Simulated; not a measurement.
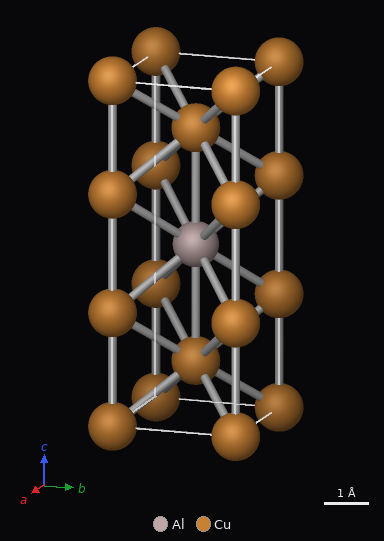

Ball-and-stick representation of a periodic structure, projected slightly off an axis. One conventional unit cell is outlined, and atoms on its boundary appear in each equivalent place. Cell: a = 3.01 Å, b = 3.01 Å, c = 8.20 Å, α = 90.00°, β = 90.00°, γ = 90.00°.

Origin of the cell: a structure type filled with these elements by a generator (whether the compound takes this form wasn't checked). Earlier steps of the study, as a rule a relaxation of our own, may have changed the cell and positions, so they can lie some per cent off the listed ones. A calculation with the program used it as input.

Q: Caption:

A: It has the composition AlCu5. The atoms follow space group P4/mmm (No. 123); the Bravais lattice is primitive tetragonal. The cell holds 6 atoms (1 Al, 5 Cu), Z = 1. Coordination numbers (contacts within bonding distance): Al 10 and Cu 10.

Method used: DFT PBE, scalar-relativistic, plane waves, PAW. It ran with E_cut = 420 eV, k-point mesh 12×12×6, Gaussian smearing of 0.1 eV, no spin polarisation.

Q: What does the calculation say: metal or gapped?

A: No gap: in this calculation bands cross the Fermi level.

Q: Give the Bader charge of each element.

A: Al +1.42 e; Cu -0.64 to -0.01 e.

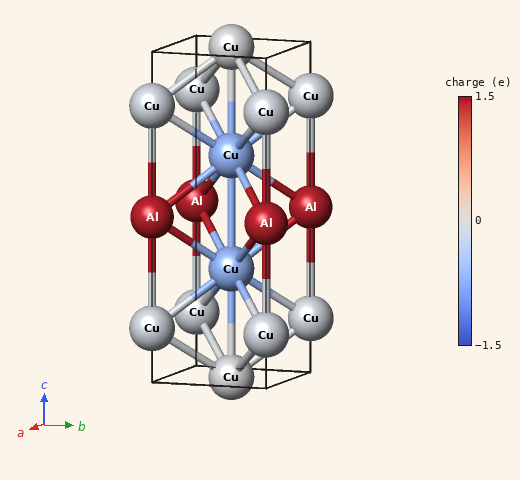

The atoms coloured by those charges. The run's cell of 6 atoms is drawn, so axes and origin can differ from the first picture.

Q: Is this the optimised geometry for these settings?

A: Yes. All forces vanish to within 0.01 eV/Å. The pressure is 0.0 GPa, close to zero.

Time and hardware: the PBE single point behind this (6 atoms in its input) took 4.8 min of wall time on one thread of Intel Xeon at 2.5 GHz (Skylake/Cascade Lake), with a peak memory of 0.79 GiB. Launch command: `dft run input.yaml --threads 1 --pin off --max-ram 2560MiB --backend cpu --events-out ev --progress --plain --runs-dir out`. The host was shared with other jobs. The program was a development build.
